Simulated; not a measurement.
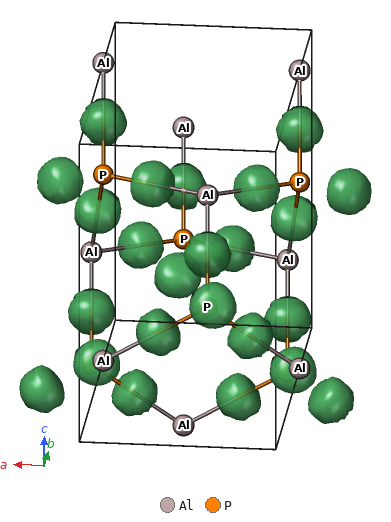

AlP. Isosurface of the electron localisation function at 0.9 (green), seen at an oblique angle. Only the valence region is drawn (cores and ρ < 0.01 e/Å³ removed). Sticks mark near contacts.

Space group Cmc2₁; started from the wurtzite prototype, which need not be the ambient phase; changed on purpose from its base cell (uniaxial x strain +1.5%).

These are results of DFT, HSE06, plane waves, PAW, not measurements.

Core electrons are frozen (PAW), and the valence fields are smoothed inside the atomic spheres.

```
Al P
1.0
     3.92457    0.00000    0.00000
     0.00000   -6.69709    0.00000
     0.00000    0.00000   -6.35211
Al P
4 4
Direct
  0.00000 0.66647 0.00038
  0.50000 0.16647 0.00038
  0.50000 0.83353 0.50038
  0.00000 0.33353 0.50038
  0.00000 0.66851 0.62462
  0.50000 0.16851 0.62462
  0.50000 0.83149 0.12462
  0.00000 0.33149 0.12462
```

Q: Identify the bonds, lone pairs and shells in this picture.

A: The surface consists of 16 regions between bonded Al–P atoms (shared pairs), counted in one cell of 8 atoms. Any copies at cell faces, edges or corners count once. Profiles from the grid: Al–P (2.38 Å): the ELF peaks at about 0.95 between the atoms (localised, covalent bonding).

The HSE06 single point behind this (4 atoms in its input) took 2 min (wall time) on 4 threads of Intel Xeon at 2.7 GHz, with a peak memory of 2.3 GiB. The command was `dft run input.yaml --threads 4 --pin off --max-ram 4608MiB --backend cpu --events-out ev --progress --plain --runs-dir out`. The host was shared with other jobs. The program was a development build.
